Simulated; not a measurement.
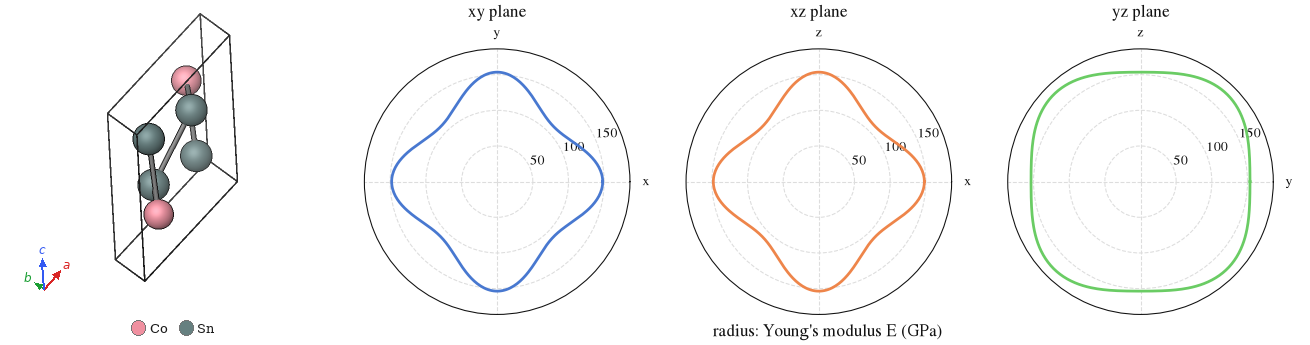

**Figure.** Young's modulus as a function of direction in the xy, xz and yz planes for CoSn₂, space group I4/mcm (No. 140) (cell built by us, not taken from a database). The cell is drawn beside the plot.

Over all directions E runs from 111 to 172 GPa, a ratio of 1.56. E is 148 GPa along x, 154 GPa along y and 154 GPa along z, and 119 GPa along the body diagonal x + y + z. The Hill averages are K = 98 GPa and G = 53 GPa, Poisson's ratio 0.27; K/G = 1.87.

Method: elastic stress-strain coefficients at zero temperature from small strains of the given cell, Voigt order xx yy zz yz xz xy, Cartesian axes of the cell vectors; plane waves with PAW datasets, Γ-centred k mesh. Level: PBE, no spin polarisation.

- wave cutoff: 420 eV
- k mesh: 10×10×10
- occupations: Fermi–Dirac
- smearing width: 0.15 eV
- ions: relaxed
- strain amplitude: 0.005

The given structure:
```yaml
crystal:
  lattice:
    - [0.00000, 4.51276, 4.51276]
    - [2.75000, 0.00000, 4.51276]
    - [2.75000, 4.51276, 0.00000]
  atoms:
    - { symbol: Co, position: [0.25000, 0.25000, 0.25000] }
    - { symbol: Co, position: [0.75000, 0.75000, 0.75000] }
    - { symbol: Sn, position: [0.83364, 0.83364, 0.16636] }
    - { symbol: Sn, position: [0.16636, 0.16636, 0.83364] }
    - { symbol: Sn, position: [0.66636, 0.33364, 0.66636] }
    - { symbol: Sn, position: [0.33364, 0.66636, 0.33364] }
```

Caveats: metal sensitive to the k mesh; no spin polarisation, a magnetic state may lie lower; structure snapped to symmetry.

Run time: a run of the PBE elastic-constant calculation behind this (6 atoms in its input) needed 7.4 min of wall time on 4 threads of Intel Xeon Platinum 8488C (Sapphire Rapids), with a peak memory of 1.7 GiB. Command: `dft run input.yaml --threads 4 --pin off --max-ram 8192MiB --backend cpu --events-out ev --progress --plain --runs-dir out`. The host was shared, and the program was a development build.
